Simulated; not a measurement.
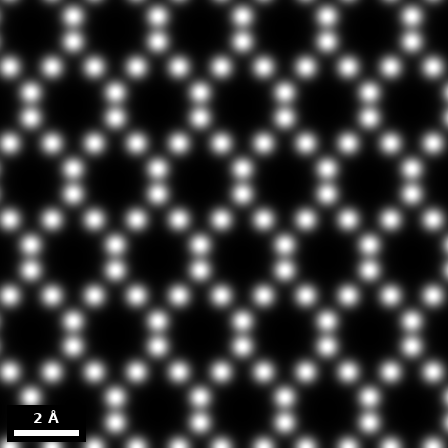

Z-contrast image of Mo (P6_3/mmc, No. 194). Simulation: incoherent imaging, intensity Z^1.6 per atom, probe width 0.55 Å, thin sample. The probe carries 15 % of its weight in a tail 2.5 times as wide. Structure: the end point of a relaxation with DFT r2SCAN, scalar-relativistic, plane waves, PAW; the starting structure was generated, so it need not be a known form of this composition.

```cif
data_structure
_symmetry_space_group_name_H-M 'P 1'
_symmetry_Int_Tables_number 1
_cell_length_a 2.7493
_cell_length_b 2.7493
_cell_length_c 9.7336
_cell_angle_alpha 90.000
_cell_angle_beta 90.000
_cell_angle_gamma 120.000
_cell_volume 63.72
loop_
_atom_site_label
_atom_site_type_symbol
_atom_site_fract_x
_atom_site_fract_y
_atom_site_fract_z
_atom_site_occupancy
Mo1 Mo 0.00000 0.00000 0.00000 1
Mo2 Mo 0.00000 0.00000 0.50000 1
Mo3 Mo 0.33333 0.66667 0.75000 1
Mo4 Mo 0.66667 0.33333 0.25000 1
```

**Along which zone axis is the crystal seen: [201], [101], [210] or [421]? (Directions equivalent by symmetry count as one.)**

[101]. The projected cells are 2.39 × 2.66 Å, 117° for [201]; 2.65 × 2.72 Å, 119° for [101]; 1.37 × 2.43 Å, 90° for [210]; 2.19 × 2.19 Å, 102° for [421], and the image repeats as the [101] one does.

Timing: the r2SCAN cell relaxation behind this (4 atoms in its input) took 90 s on one thread (processor not recorded). The program was a development build.
